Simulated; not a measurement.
**Run report: GePt2, geometry relaxation**

- system: GePt2 (3 atoms in the cell)
- method: DFT PBE, scalar-relativistic, plane waves, PAW, no spin polarisation

The structure was made by a generator, so it may or may not be a known phase.

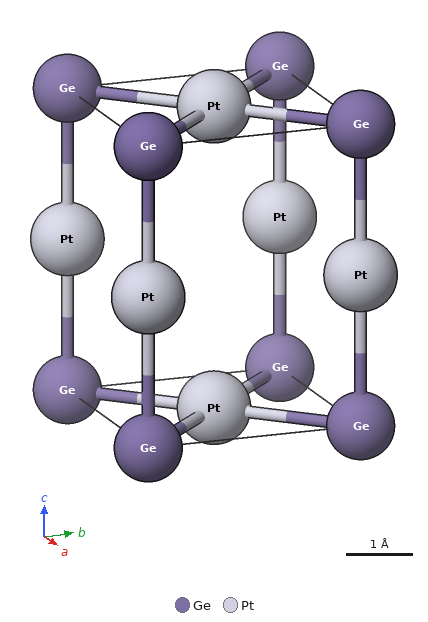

*The input geometry (ball-and-stick view of the cell of the calculation, seen slightly off an axis).*

Input
```yaml
crystal:
  lattice:
    - [3.4824840442, 0.0, 0.0]
    - [0.0, 3.4824840442, 0.0]
    - [0.0, 0.0, 4.8035278874]
  atoms:
    - { symbol: Ge, position: [0.0, 0.0, 0.0] }
    - { symbol: Pt, position: [0.0, 0.0, 0.5] }
    - { symbol: Pt, position: [0.5, 0.5, 0.0] }
basis:
  ecutwfc: 420
kpoints:
  mp_grid: { grid: [14, 14, 10] }
hamiltonian:
  xc: pbe
scf:
  occupations: { method: gaussian, width: 0.1 }
output:
  forces: true
  stress: true
  eigenvalues: true
  write_density: true
  write_potential: true
  elf: true
  volumetric_format: npy
relax:
  adjacent_minimum: "off"
  f_tol: 0.01
  max_steps: 80
  cell: { stress_tol: 0.05 }
```

Launched with:
```bash
dft run input.yaml --threads 1 --pin off --max-ram 2560MiB --backend cpu --events-out ev --progress --plain --runs-dir out
```

What the program printed
```
Engine: dft, x86_64-unknown-linux-gnu
Pseudopotentials: kind: paw
Pseudopotential: Ge, paw, valence charge 14, recommended cutoff 420 eV (normal), Ge.paw
Pseudopotential: Pt, paw, valence charge 18, recommended cutoff 420 eV (normal), Pt.paw
Functional definition: PBE
  parameter kappa = 0.804
  parameter beta = 0.06672455060314922
  exchange = pbe_x(kappa = kappa, mu = beta*pi^2/3)
  correlation = pbe_c(beta = beta)
Crystal: 3 atoms, lattice volume = 58.256 Å³
Basis set: ecut = 420 eV, 1133 PW (Γ), exchange–correlation on 48×48×72 points (8 copies of the dense FFT grid, shifted against one another)
Bands: 30, of which v1, the nominal top of the filled ones, is band 25 counted from 1 (24 counted from 0)
Symmetry: 16 space group operations
Space group: P4/mmm (ITA 123), of the structure as read, at distance tolerance 3.9e-5 Å
k-points: 216 of 1960
Non-local potential: Ge, projectors of the file, l = 0: 2, l = 1: 2, l = 2: 3, l = 3: 1
Non-local potential: Pt, projectors of the file, l = 0: 3, l = 1: 2, l = 2: 2, l = 3: 1
PAW form: soft (Blöchl's): semilocal exchange-correlation on the pseudo side does not see the compensation charge
PAW one-centre angular grid: Ge, 590 points (default); XC on 64 Gauss nodes
PAW one-centre angular grid: Pt, 590 points (default); XC on 64 Gauss nodes
Initial density: superposition of atomic densities (neutral atoms: chi_scale 0, normalization atom), corrected by the library's trained network
Initial wavefunctions: pseudopotential atomic-orbital guess
Functional: x = pbe(κ = 0.804, μ = 0.2195149727645171), c = pbe(β = 0.06672455060314922)
SCF iter   1: F=—  HF=-29339.899541 eV  |F-HF|=—  |Δ(HF+E_count)|=         —  Δρ=4.16e-3  dr2=1.09e-2  ethr=1.77e-3  ⟨swp⟩=5.6  Hψ=24705  notcnv=0
preconditioner: auto → LDOS  [metal: Δε(μ)=0.041 eV  Ē_g=13.864 eV  σ=0.100 eV  W_gap=0.23  n_scr=20 (ndim 8)  ℏωp=28.4 eV  f_vac=0.011  D(μ)=1.20/eV (n_scr^D=6)  β→1.0]
SCF iter   2: F=—  HF=-29339.900600 eV  |F-HF|=—  |Δ(HF+E_count)|=   1.06e-3  Δρ=1.84e-3  dr2=2.65e-3  ethr=2.18e-5  ⟨swp⟩=2.3  Hψ=11176  notcnv=0
preconditioner: auto → Kerker (q_TF=auto, 2.660 Å⁻¹)  [metal: Δε(μ)=0.026 eV  Ē_g=13.868 eV  σ=0.100 eV  W_gap=0.15  n_scr=20 (ndim 8)  ℏωp=28.4 eV  f_vac=0.007  D(μ)=1.25/eV (n_scr^D=6)  β→0.5]
SCF iter   3: F=—  HF=-29339.900122 eV  |F-HF|=—  |Δ(HF+E_count)|=   4.79e-4  Δρ=5.00e-4  dr2=1.75e-4  ethr=5.29e-6  ⟨swp⟩=2.1  Hψ=8676  notcnv=0
SCF iter   4: F=—  HF=-29339.900144 eV  |F-HF|=—  |Δ(HF+E_count)|=   2.25e-5  Δρ=1.64e-4  dr2=2.37e-5  ethr=3.50e-7  ⟨swp⟩=2.2  Hψ=7873  notcnv=0
SCF iter   5: F=—  HF=-29339.900162 eV  |F-HF|=—  |Δ(HF+E_count)|=   1.75e-5  Δρ=6.80e-5  dr2=5.08e-6  ethr=4.74e-8  ⟨swp⟩=2.0  Hψ=9384  notcnv=0
SCF iter   6: F=—  HF=-29339.900161 eV  |F-HF|=—  |Δ(HF+E_count)|=   9.41e-7  Δρ=3.33e-5  dr2=1.42e-6  ethr=1.02e-8  ⟨swp⟩=2.0  Hψ=8522  notcnv=0
SCF iter   7: F=—  HF=-29339.900161 eV  |F-HF|=—  |Δ(HF+E_count)|=   2.11e-8  Δρ=1.15e-5  dr2=2.25e-7  ethr=2.84e-9  ⟨swp⟩=2.0  Hψ=9142  notcnv=0
SCF iter   8: F=-29339.900161 eV  HF=-29339.900161 eV  |F-HF|=2.76e-9  |Δ(HF+E_count)|=   2.09e-8  Δρ=2.88e-6  dr2=8.40e-9  ethr=2.00e-10  ⟨swp⟩=9.8  Hψ=38093  notcnv=0
SCF 1 converged in 8 iterations: F = -29339.900161 eV  dr2 = 8.40e-9
  greatest PAW one-centre occupation: 1.000 electrons in one spin orbital (limit 2), on the Pt atom at site 2 (counted from 0), in its partial waves of l = 0
relax step   1: F+E_penalty+E_count = -29339.90016074 eV  Δ(F+E_penalty+E_count) = +0.000e0 eV  max|allowed force component| = 5.897e-29 eV/Å  Δτ_max = 0.0000 Å  P = +0.206 GPa  Ω = 58.256 Å³  (8 SCF iters, dr2 threshold 1.00e-7 eV, accepted)
Crystal: 3 atoms, lattice volume = 58.380 Å³
Initial density: handed on by an earlier stage of this run
Initial wavefunctions: those handed on with the density
iter 1 solved again at ethr=4.29e-8 eV; its pass at ethr=3.10e-3 eV (dr2=2.14e-5 eV) is discarded
SCF iter   1: F=—  HF=-29339.900176 eV  |F-HF|=—  |Δ(HF+E_count)|=         —  Δρ=1.79e-4  dr2=3.23e-5  ethr=4.29e-8  ⟨swp⟩=2.0  Hψ=28837  notcnv=0
preconditioner: auto → Kerker (q_TF=auto, 2.659 Å⁻¹)  [metal: Δε(μ)=0.032 eV  Ē_g=13.849 eV  σ=0.100 eV  W_gap=0.18  n_scr=20 (ndim 8)  ℏωp=28.3 eV  f_vac=0.006  D(μ)=1.24/eV (n_scr^D=6)]
SCF iter   2: F=—  HF=-29339.900178 eV  |F-HF|=—  |Δ(HF+E_count)|=   1.81e-6  Δρ=9.80e-5  dr2=1.03e-5  ethr=4.29e-8  ⟨swp⟩=2.0  Hψ=9610  notcnv=0
SCF iter   3: F=—  HF=-29339.900175 eV  |F-HF|=—  |Δ(HF+E_count)|=   2.12e-6  Δρ=2.63e-5  dr2=7.45e-7  ethr=2.06e-8  ⟨swp⟩=2.7  Hψ=9795  notcnv=0
iter 4 did not close the SCF: its close was put off for the readings that it lacked (scf_convergence_deferred on its scf_iter line)
SCF iter   4: F=-29339.900175 eV  HF=-29339.900175 eV  |F-HF|=8.23e-8  |Δ(HF+E_count)|=   2.33e-7  Δρ=8.59e-6  dr2=9.09e-8  ethr=1.49e-9  ⟨swp⟩=2.0  Hψ=8873  notcnv=0
iter 5 did not close the SCF: its close was put off for the readings that it lacked (scf_convergence_deferred on its scf_iter line)
SCF iter   5: F=-29339.900175 eV  HF=-29339.900175 eV  |F-HF|=8.52e-9  |Δ(HF+E_count)|=   2.85e-8  Δρ=3.13e-6  dr2=1.31e-8  ethr=1.82e-10  ⟨swp⟩=2.3  Hψ=8769  notcnv=0
SCF iter   6: F=-29339.900175 eV  HF=-29339.900175 eV  |F-HF|=2.26e-10  |Δ(HF+E_count)|=   2.01e-9  Δρ=8.58e-7  dr2=8.64e-10  ethr=2.63e-11  ⟨swp⟩=5.3  Hψ=34939  notcnv=0
SCF 2 converged in 6 iterations: F = -29339.900175 eV  dr2 = 8.64e-10
relax step   2: F+E_penalty+E_count = -29339.90017512 eV  Δ(F+E_penalty+E_count) = -1.438e-5 eV  max|allowed force component| = 9.926e-30 eV/Å  Δτ_max = 0.0000 Å  P = -0.056 GPa  Ω = 58.380 Å³  energy of the carried Pulay correction = -4.395e-5 eV  (6 SCF iters, dr2 threshold 1.13e-7 eV, accepted)
Crystal: 3 atoms, lattice volume = 58.354 Å³
iter 1 solved again at ethr=2.00e-9 eV; its pass at ethr=3.10e-3 eV (dr2=9.98e-7 eV) is discarded
SCF iter   1: F=—  HF=-29339.900183 eV  |F-HF|=—  |Δ(HF+E_count)|=         —  Δρ=3.86e-5  dr2=1.48e-6  ethr=2.00e-9  ⟨swp⟩=2.0  Hψ=28836  notcnv=0
preconditioner: auto → Kerker (q_TF=auto, 2.659 Å⁻¹)  [metal: Δε(μ)=0.034 eV  Ē_g=13.853 eV  σ=0.100 eV  W_gap=0.19  n_scr=20 (ndim 8)  ℏωp=28.3 eV  f_vac=0.006  D(μ)=1.24/eV (n_scr^D=6)]
SCF iter   2: F=—  HF=-29339.900189 eV  |F-HF|=—  |Δ(HF+E_count)|=   6.58e-6  Δρ=2.11e-5  dr2=4.66e-7  ethr=2.00e-9  ⟨swp⟩=2.1  Hψ=9687  notcnv=0
SCF iter   3: F=—  HF=-29339.900189 eV  |F-HF|=—  |Δ(HF+E_count)|=   9.59e-8  Δρ=5.37e-6  dr2=2.94e-8  ethr=9.33e-10  ⟨swp⟩=2.4  Hψ=8959  notcnv=0
iter 4 did not close the SCF: its close was put off for the readings that it lacked (scf_convergence_deferred on its scf_iter line)
SCF iter   4: F=-29339.900189 eV  HF=-29339.900189 eV  |F-HF|=2.90e-9  |Δ(HF+E_count)|=   8.67e-9  Δρ=1.75e-6  dr2=3.02e-9  ethr=5.89e-11  ⟨swp⟩=2.0  Hψ=9119  notcnv=0
iter 5 did not close the SCF: its close was put off for the readings that it lacked (scf_convergence_deferred on its scf_iter line)
SCF iter   5: F=-29339.900189 eV  HF=-29339.900189 eV  |F-HF|=2.55e-10  |Δ(HF+E_count)|=   1.06e-9  Δρ=6.15e-7  dr2=4.04e-10  ethr=6.04e-12  ⟨swp⟩=2.2  Hψ=8974  notcnv=0
SCF iter   6: F=-29339.900189 eV  HF=-29339.900189 eV  |F-HF|=1.82e-11  |Δ(HF+E_count)|=  2.91e-11  Δρ=1.38e-7  dr2=2.62e-11  ethr=1.00e-12  ⟨swp⟩=4.3  Hψ=30873  notcnv=0
SCF 3 converged in 6 iterations: F = -29339.900189 eV  dr2 = 2.62e-11
relax step   3: F+E_penalty+E_count = -29339.90018927 eV  Δ(F+E_penalty+E_count) = -1.415e-5 eV  max|allowed force component| = 1.962e-28 eV/Å  Δτ_max = 0.0000 Å  P = -0.000 GPa  Ω = 58.354 Å³  energy of the carried Pulay correction = -3.453e-5 eV  (6 SCF iters, accepted)
Initial wavefunctions: pseudopotential atomic-orbital guess (no wavefunctions were taken with the density)
iter 1 solved again at ethr=2.61e-7 eV; its pass at ethr=3.10e-3 eV (dr2=1.31e-4 eV) is discarded
SCF iter   1: F=—  HF=-29339.900120 eV  |F-HF|=—  |Δ(HF+E_count)|=         —  Δρ=1.46e-4  dr2=2.58e-7  ethr=2.61e-7  ⟨swp⟩=3.0  Hψ=39622  notcnv=0
SCF iter   2: F=—  HF=-29339.900201 eV  |F-HF|=—  |Δ(HF+E_count)|=   8.15e-5  Δρ=7.42e-5  dr2=6.65e-8  ethr=5.17e-10  ⟨swp⟩=2.0  Hψ=10212  notcnv=0
SCF iter   3: F=—  HF=-29339.900225 eV  |F-HF|=—  |Δ(HF+E_count)|=   2.35e-5  Δρ=1.17e-6  dr2=1.93e-10  ethr=1.33e-10  ⟨swp⟩=1.9  Hψ=6694  notcnv=0
iter 4 did not close the SCF: its close was put off for the readings that it lacked (scf_convergence_deferred on its scf_iter line)
SCF iter   4: F=-29339.900225 eV  HF=-29339.900225 eV  |F-HF|=1.46e-11  |Δ(HF+E_count)|=   1.84e-9  Δρ=2.43e-7  dr2=1.57e-11  ethr=1.00e-12  ⟨swp⟩=2.0  Hψ=9754  notcnv=0
iter 5 did not close the SCF: its close was put off for the readings that it lacked (scf_convergence_deferred on its scf_iter line)
SCF iter   5: F=-29339.900225 eV  HF=-29339.900225 eV  |F-HF|=7.28e-12  |Δ(HF+E_count)|=  1.46e-11  Δρ=9.98e-8  dr2=4.83e-12  ethr=1.00e-12  ⟨swp⟩=1.0  Hψ=6480  notcnv=0
iter 6 did not close the SCF: its close was put off for the readings that it lacked (scf_convergence_deferred on its scf_iter line)
SCF iter   6: F=-29339.900225 eV  HF=-29339.900225 eV  |F-HF|=0.00e0  |Δ(HF+E_count)|=    0.00e0  Δρ=2.12e-8  dr2=3.11e-13  ethr=1.00e-12  ⟨swp⟩=1.0  Hψ=6480  notcnv=0
iter 7 did not close the SCF: its close was put off for the readings that it lacked (scf_convergence_deferred on its scf_iter line)
SCF iter   7: F=-29339.900225 eV  HF=-29339.900225 eV  |F-HF|=3.64e-12  |Δ(HF+E_count)|=  1.09e-11  Δρ=1.17e-8  dr2=7.21e-14  ethr=1.00e-12  ⟨swp⟩=1.0  Hψ=6480  notcnv=0
SCF iter   8: F=-29339.900225 eV  HF=-29339.900225 eV  |F-HF|=3.64e-12  |Δ(HF+E_count)|=  3.64e-12  Δρ=5.27e-9  dr2=2.09e-14  ethr=1.00e-12  ⟨swp⟩=3.0  Hψ=19252  notcnv=0
SCF 4 converged in 8 iterations: F = -29339.900225 eV  dr2 = 2.09e-14
relax step   4: F+E_penalty+E_count = -29339.90022490 eV  Δ(F+E_penalty+E_count) = -3.562e-5 eV  max|allowed force component| = 1.596e-28 eV/Å  Δτ_max = 0.0000 Å  P = -0.001 GPa  Ω = 58.354 Å³  stress off target by 1.07e-3 GPa  SCF on the basis re-selected at this cell (its energy is not comparable with the rows above)  (8 SCF iters)
```

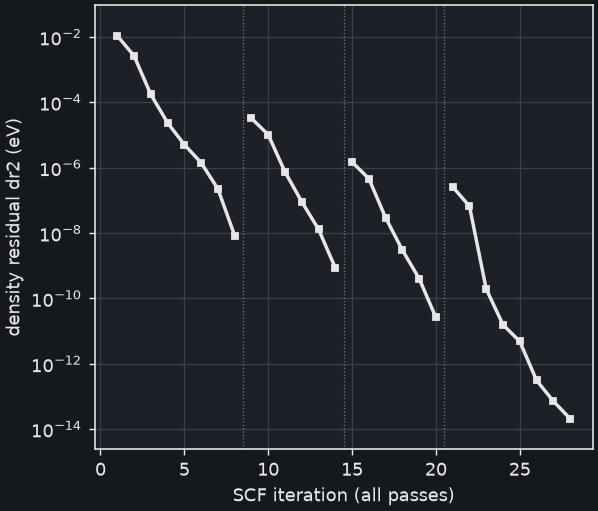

*Convergence of the self-consistent field: density residual dr2 against the SCF iteration. The dotted lines part the SCF passes of the relaxation: geometry steps, rejected trials and re-solves on a re-selected basis.*

The passes take 8, 6, 6 and 8 iterations.

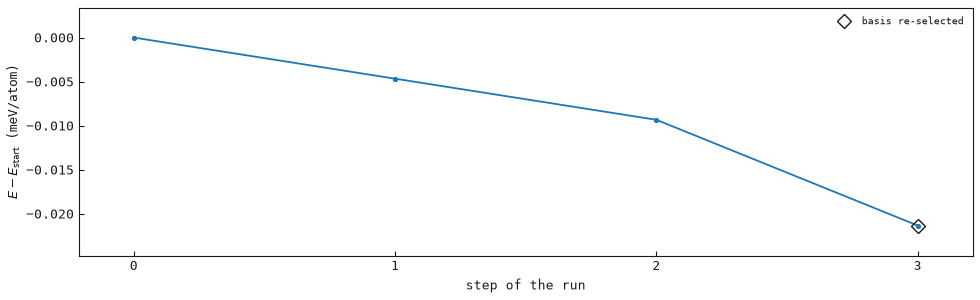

*Progress of the relaxation, step by step (the first geometry is step 0 here and step 1 in the log).*

The atoms keep their places relative to the cell (all moves are under 0.005 Å). Cell: a = b 3.482 → 3.485 Å (+0.1 %), c 4.804 → 4.806 Å (0.0 %). Volume +0.2 %. The space group stays P4/mmm (No. 123). Over 2 geometry steps the energy falls by next to nothing (0.0 meV per atom). All forces vanish by symmetry, so only the cell relaxes. Pressure: 0.21 GPa at the start and 0.00 GPa at the end. A last SCF at the same geometry on a re-selected plane-wave basis shifts the energy by next to nothing (0.0 meV per atom). (Atoms are counted from 1 in the order of the input.)

```
basis re-selected at this cell: Δ(F+E_penalty+E_count) = -3.562e-5 eV, ΔP = -0.000 GPa vs the last step (what re-selecting the basis moved, of the pressure what is left beyond the Pulay correction that the steps carried, after the strain that the cell walked since its last selection, with what the two solves' SCF thresholds leave and, on support functions, any second-order correction that the steps lacked; it is no measure of the basis error at this ecutwfc). This SCF's stress stands 1.07e-3 GPa from its target on what of the cell is left free (relax.cell.stress_tol is 5.00e-2 GPa) and its largest allowed force component is 1.60e-28 eV/Å (relax.f_tol is 1.00e-2 eV/Å): within both
SCF converged after 8 iterations
Free energy (F): -29339.900225 eV
Harris-Foulkes:  -29339.900225 eV  (|F-HF|=3.64e-12)
Internal energy: -29339.894028 eV  (E = F + TS)
E sigma→0 (E₀):  -29339.897126 eV
Entropy (-TS):   -0.006197 eV (-2.066 meV/atom)
Fermi energy:    14.520885 eV
--- Per-component energies (eV) ---
  E_band       = -622.276266
  E_kinetic    = 1389.212671
  E_local      = -6416.261667  (includes V_loc(G=0)·N_el)
  E_nonlocal   = 822.731069
  E_hartree    = 2571.211584
  E_xc         = -597.246293
  E_vxc        = -667.610354  (∫ρ·V_xc dr)
  E_paw        = -20930.079714  (= ΣΔE_a)
  E_vpaw       = -892.771883  (= ΣTr[D̂ρ^β])
  E_aug_tail   = 0.000728  (compensation charges beyond the density's cutoff)
  E_ewald      = -6179.462406
  E_smearing   = -0.006197  (= −TS)
  E_closure    = 0.000000  (closes the sum)
  Σ components = -29339.900225   (vs F -29339.900225, Δ=0.00e0)
--- Forces (eV/Å), atoms counted from 1 ---
  atom   1  Ge     0.00000000     0.00000000     0.00000000
  atom   2  Pt     0.00000000     0.00000000     0.00000000
  atom   3  Pt    -0.00000000    -0.00000000    -0.00000000
  max |Σ_I F_I| component: 9.31e-29 eV/Å
--- Stress (GPa, compression-positive) ---
       -0.000454      -0.000000      -0.000000
       -0.000000      -0.000454      -0.000000
       -0.000000      -0.000000      -0.001066
  P = ⅓ Tr σ = -0.0007 GPa (-0.007 kbar)
--- Band table (eV; the first three rows and the last of 216) ---
  k-point 0: bands = ["-83.6519", "-82.9627", "-38.0601", "-38.0601", "-37.6778", "-37.6226", "-37.0395", "-37.0395", "-10.3089", "-10.3049", "-10.2655", "-10.2173", "-10.2173", "2.5795", "10.0048", "10.1954", "11.3386", "11.5115", "11.5115", "11.9418", "12.0887", "12.2431", "13.2309", "13.2309", "13.5309", "15.5625", "15.5625", "16.1610", "20.8644", "23.6322"]
  k-point 1: bands = ["-83.6519", "-82.9627", "-38.0601", "-38.0601", "-37.6774", "-37.6233", "-37.0395", "-37.0395", "-10.3089", "-10.3022", "-10.2655", "-10.2171", "-10.2171", "2.6308", "10.0168", "10.1695", "11.2518", "11.3424", "11.5254", "11.5254", "12.2226", "12.4571", "13.1027", "13.1027", "13.5247", "15.7420", "15.7420", "16.6429", "20.7247", "23.7598"]
  k-point 2: bands = ["-83.6519", "-82.9627", "-38.0600", "-38.0600", "-37.6760", "-37.6253", "-37.0395", "-37.0395", "-10.3088", "-10.2950", "-10.2654", "-10.2164", "-10.2164", "2.7742", "9.8183", "10.0495", "10.7488", "11.3525", "11.5689", "11.5689", "12.1681", "12.5323", "12.8139", "12.8139", "13.5082", "16.1674", "16.1674", "17.8010", "20.4707", "24.0122"]
  k-point 215: bands = ["-83.6513", "-82.9622", "-38.0768", "-38.0768", "-37.6692", "-37.6288", "-37.0530", "-37.0530", "-10.3122", "-10.2634", "-10.2223", "-10.2223", "-10.2194", "5.0551", "9.4849", "10.0905", "10.0905", "11.1493", "11.1493", "11.9586", "12.3647", "12.5624", "13.8958", "14.4384", "14.4384", "14.6455", "15.1196", "15.5852", "19.0600", "19.0600"]
--- Relaxed structure (3 steps of the walk, 3 accepted, 1 SCFs on fresh bases) ---
  F+E_penalty+E_count = -29339.90022490 eV   max|allowed force component| = 1.596e-28 eV/Å   (the final SCF, on the basis selected at the relaxed cell)
  cell:  # Å, volume = 58.3536 Å³
    - [3.484614336926146, 2.1626858476002092e-35, 0.0]
    - [2.1626858476002092e-35, 3.484614336926146, 0.0]
    - [0.0, 0.0, 4.805714849566008]
  atoms:
    - { symbol: Ge, position: [-5.372587932383806e-38, -1.8002388883380296e-38, 0.0] }
    - { symbol: Pt, position: [-5.456974130274652e-38, 9.001194441690146e-38, 0.5] }
    - { symbol: Pt, position: [0.49999999999999994, 0.49999999999999994, 0.0] }
```

Trajectory as extended XYZ (Å, eV, eV/Å), 4 frames, from step=1 to step=4
```
3
Lattice="3.4825 0.0000 0.0000 0.0000 3.4825 0.0000 0.0000 0.0000 4.8035" Properties=species:S:1:pos:R:3:forces:R:3 step=1 energy=-29339.90016 pressure_GPa=0.21
Ge    0.0000    0.0000    0.0000    0.0000   0.0000   0.0000
Pt    0.0000    0.0000    2.4018    0.0000   0.0000   0.0000
Pt    1.7412    1.7412    0.0000    0.0000   0.0000   0.0000
3
Lattice="3.4852 0.0000 0.0000 0.0000 3.4852 0.0000 0.0000 0.0000 4.8063" Properties=species:S:1:pos:R:3:forces:R:3 step=2 energy=-29339.90017 pressure_GPa=-0.06
Ge    0.0000    0.0000    0.0000    0.0000   0.0000   0.0000
Pt    0.0000    0.0000    2.4032    0.0000   0.0000   0.0000
Pt    1.7426    1.7426    0.0000    0.0000   0.0000   0.0000
3
Lattice="3.4846 0.0000 0.0000 0.0000 3.4846 0.0000 0.0000 0.0000 4.8057" Properties=species:S:1:pos:R:3:forces:R:3 step=3 energy=-29339.90019 pressure_GPa=-0.00
Ge    0.0000    0.0000    0.0000    0.0000   0.0000   0.0000
Pt    0.0000    0.0000    2.4029    0.0000   0.0000   0.0000
Pt    1.7423    1.7423    0.0000    0.0000   0.0000   0.0000
3
Lattice="3.4846 0.0000 0.0000 0.0000 3.4846 0.0000 0.0000 0.0000 4.8057" Properties=species:S:1:pos:R:3:forces:R:3 step=4 energy=-29339.90023 pressure_GPa=-0.00
Ge    0.0000    0.0000    0.0000    0.0000   0.0000   0.0000
Pt    0.0000    0.0000    2.4029    0.0000   0.0000   0.0000
Pt    1.7423    1.7423    0.0000    0.0000   0.0000   0.0000
```

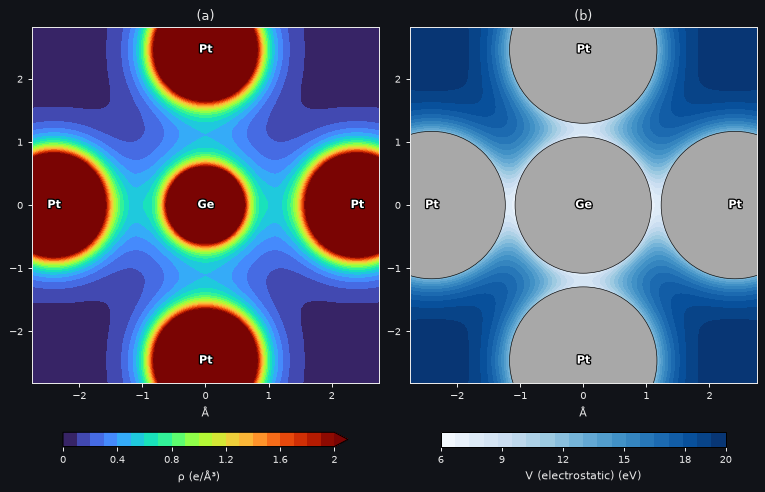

*(a) valence electron density; (b) electrostatic potential energy of an electron on the (110) plane of the conventional cell. Grey discs, where drawn, cover atomic cores.*

Atoms in the plane: Ge and Pt. Ge–Pt (2.40 Å): ρ is about 0.58 e/Å³ halfway. Ge–Pt (2.46 Å): ρ at the midpoint is about 0.53 e/Å³. Away from the nuclei the density in this plane falls to 0.04 e/Å³ at its lowest. Outside the cores the potential energy rises away from the atoms and is highest about 2.4 Å from the nearest atoms; outside the discs it spans about 13 eV, and its zero is arbitrary. The fields are those of the smooth PAW valence density.

Results in brief

```csv
quantity,value
outcome,converged
space group (tolerance 0.01 Å),P4/mmm (123)
electrons treated,50
free energy,−29339.9002 eV
Fermi energy,14.521 eV
gap on the k-point mesh,none (metallic)
pressure,0.00 GPa
final volume,58.35 Å³
largest force (length of the vector) at the end,under 0.001 eV/Å
final cell,"a = 3.485 Å, b = 3.485 Å, c = 4.806 Å, α = 90.00°, β = 90.00°, γ = 90.00°"
hardware,"1 thread of Intel Xeon @ 2.70GHz, 189 GiB of memory available, shared host"
wall time,79 s
peak memory,0.59 GiB
```

Remarks

Spin–orbit coupling is left out, which matters for Pt.
